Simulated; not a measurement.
**ZnSe: a failed or faulty run and its cure**

System: ZnSe (Pm-3m, 2 atoms in the cell).
Method of run 1: DFT, PBE, plane waves, PAW, no spin polarisation.

The structure was built on a prototype by a generator. The run did not end well. The geometry comes from this level: r2SCAN. Text and figures count atoms from 1; the logs count them from 0 in places.

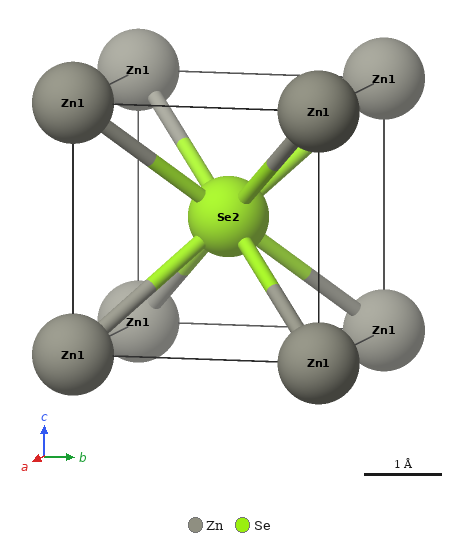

Figure 1. The structure as given in the input (ball-and-stick view of the cell of the calculation, seen slightly off an axis; atoms are numbered from 1 in the order of the input).

**Input, run 1**
```yaml
crystal:
  lattice:
    - [3.3251530431, 0.0, 0.0]
    - [0.0, 3.3251530431, 0.0]
    - [0.0, 0.0, 3.3251530431]
  atoms:
    - { symbol: Zn, position: [0.0, 0.0, 0.0] }
    - { symbol: Se, position: [0.5, 0.5, 0.5] }
kpoints:
  mp_grid: { grid: [6, 6, 6] }
hamiltonian:
  xc: pbe
scf:
  occupations: { method: fermi_dirac, width: 0.02 }
  n_extra_bands: 4
  max_iter: 2
output:
  forces: true
  stress: true
  eigenvalues: true
```

Launched with:
```bash
dft run input.yaml --threads 4 --pin off --max-ram 3686MiB --backend cpu --events-out ev --progress --plain --runs-dir out
```

Hardware: 4 threads of Arm Neoverse V1, 24 GiB of memory available, shared host.

**Output, shortened to warnings, some set-up lines, iterations and results (run 1)**
```
Error: did not converge after 2 iterations: dr2 = 2.87e-4 (threshold 1.00e-7), under the density mixer `msr1`, which `scf.mixing.algorithm: auto` chose by the deck's other keys (type `scf.mixing.algorithm: msr1` to keep it); raise `scf.max_iter`, which need not help a stalled SCF, or adjust the mixing (`scf.mixing`) or, under a smearing, its width (`scf.occupations.width`, in either direction: …
Basis set: ecut = 420 eV, 739 PW (Γ), exchange–correlation on 48×48×48 points (8 copies of the dense FFT grid, shifted against one another)
Symmetry: 48 space group operations
k-points: 20 of 216
Initial density: superposition of atomic densities (neutral atoms: chi_scale 0, normalization atom), corrected by the library's trained network
[...]
SCF iter   1: F=—  HF=-8787.872173 eV  |F-HF|=—  |Δ(HF+E_count)|=         —  Δρ=1.84e-3  dr2=1.96e-3  ethr=1.77e-3  ⟨swp⟩=3.9  Hψ=3476  notcnv=0
SCF iter   2: F=—  HF=-8787.871805 eV  |F-HF|=—  |Δ(HF+E_count)|=   3.68e-4  Δρ=1.28e-3  dr2=2.87e-4  ethr=6.99e-6  ⟨swp⟩=2.9  Hψ=2060  notcnv=0
Error: did not converge after 2 iterations: dr2 = 2.87e-4 (threshold 1.00e-7), under the density mixer `msr1`, which `scf.mixing.algorithm: auto` chose by the deck's other keys (type `scf.mixing.algorithm: msr1` to keep it); raise `scf.max_iter`, which need not help a stalled SCF, or adjust the …
```

Q: What went wrong, and how is the input to be mended?

A: Some settings of this run were drawn to be unusual or wrong. The run did not converge. Its last values aren't those of a finished run.

A run of the same system that converges differs from this input as follows (lines with − go, lines with + come):
```diff
-  max_iter: 2
```

**Output, shortened to warnings, some set-up lines, iterations and results (run 2)**
```
Basis set: ecut = 420 eV, 739 PW (Γ), exchange–correlation on 48×48×48 points (8 copies of the dense FFT grid, shifted against one another)
Symmetry: 48 space group operations
k-points: 20 of 216
Initial density: superposition of atomic densities (neutral atoms: chi_scale 0, normalization atom), corrected by the library's trained network
[...]
SCF iter   1: F=—  HF=-8787.871925 eV  |F-HF|=—  |Δ(HF+E_count)|=         —  Δρ=1.76e-3  dr2=1.71e-3  ethr=1.77e-3  ⟨swp⟩=5.8  Hψ=1678  notcnv=0
SCF iter   2: F=—  HF=-8787.871839 eV  |F-HF|=—  |Δ(HF+E_count)|=   8.66e-5  Δρ=1.52e-3  dr2=3.52e-4  ethr=6.09e-6  ⟨swp⟩=2.0  Hψ=773  notcnv=0
SCF iter   3: F=—  HF=-8787.871721 eV  |F-HF|=—  |Δ(HF+E_count)|=   1.18e-4  Δρ=4.05e-4  dr2=3.44e-5  ethr=1.26e-6  ⟨swp⟩=2.0  Hψ=548  notcnv=0
SCF iter   4: F=—  HF=-8787.871755 eV  |F-HF|=—  |Δ(HF+E_count)|=   3.44e-5  Δρ=1.64e-4  dr2=3.66e-6  ethr=1.23e-7  ⟨swp⟩=2.5  Hψ=504  notcnv=0
SCF iter   5: F=—  HF=-8787.871762 eV  |F-HF|=—  |Δ(HF+E_count)|=   6.54e-6  Δρ=3.83e-5  dr2=2.60e-7  ethr=1.31e-8  ⟨swp⟩=2.1  Hψ=528  notcnv=0
SCF iter   6: F=-8787.871762 eV  HF=-8787.871762 eV  |F-HF|=2.76e-10  |Δ(HF+E_count)|=   4.75e-8  Δρ=1.94e-6  dr2=6.32e-10  ethr=3.57e-10  ⟨swp⟩=5.0  Hψ=1547  notcnv=0
SCF 1 converged in 6 iterations: F = -8787.871762 eV  dr2 = 6.32e-10
SCF converged after 6 iterations
Free energy (F): -8787.871762 eV
Harris-Foulkes:  -8787.871762 eV  (|F-HF|=2.76e-10)
Internal energy: -8787.869073 eV  (E = F + TS)
E sigma→0 (E₀):  -8787.870418 eV
Entropy (-TS):   -0.002689 eV (-1.344 meV/atom)
Fermi energy:    10.478986 eV
--- Per-component energies (eV) ---
  E_band       = -298.739884
  E_kinetic    = 248.603006
  E_local      = -3665.278011  (includes V_loc(G=0)·N_el)
  E_nonlocal   = 20.687246
  E_hartree    = 1714.052616
  E_xc         = -240.413012
  E_vxc        = -148.858767  (∫ρ·V_xc dr)
  E_paw        = -3741.346864  (= ΣΔE_a)
  E_vpaw       = -181.998318  (= ΣTr[D̂ρ^β])
  E_aug_tail   = -0.000997  (compensation charges beyond the density's cutoff)
  E_ewald      = -3124.173057
  E_smearing   = -0.002689  (= −TS)
  E_closure    = -0.000000  (closes the sum)
  Σ components = -8787.871762   (vs F -8787.871762, Δ=0.00e0)
--- Forces (eV/Å), atoms counted from 1 ---
  atom   1  Zn    -0.00000000     0.00000000     0.00000000
  atom   2  Se     0.00000000     0.00000000    -0.00000000
  max |Σ_I F_I| component: 2.07e-30 eV/Å
--- Stress (GPa, compression-positive) ---
        1.118916       0.000000       0.000000
        0.000000       1.118916       0.000000
        0.000000       0.000000       1.118916
  P = ⅓ Tr σ = 1.1189 GPa (11.189 kbar)
```

**The two runs side by side**

```tsv
quantity	run 1	run 2
outcome	not converged	converged
free energy per atom (eV)	–	−4393.9359
gap on the mesh (eV)	–	0.00
pressure (GPa)	–	1.12
volume per atom (Å³)	–	18.38
largest force (eV/Å)	–	0.000
SCF iterations	–	6
irreducible k-points	–	20
plane waves at Γ	–	739
```

Of two timed runs behind this (inputs of 2 atoms; 1 unconverged or failed), the shorter lasted 0.29 s of wall time and the longer 0.39 s, on 4 threads of Arm Neoverse V1. The machines were shared with other jobs. The program was a development build.
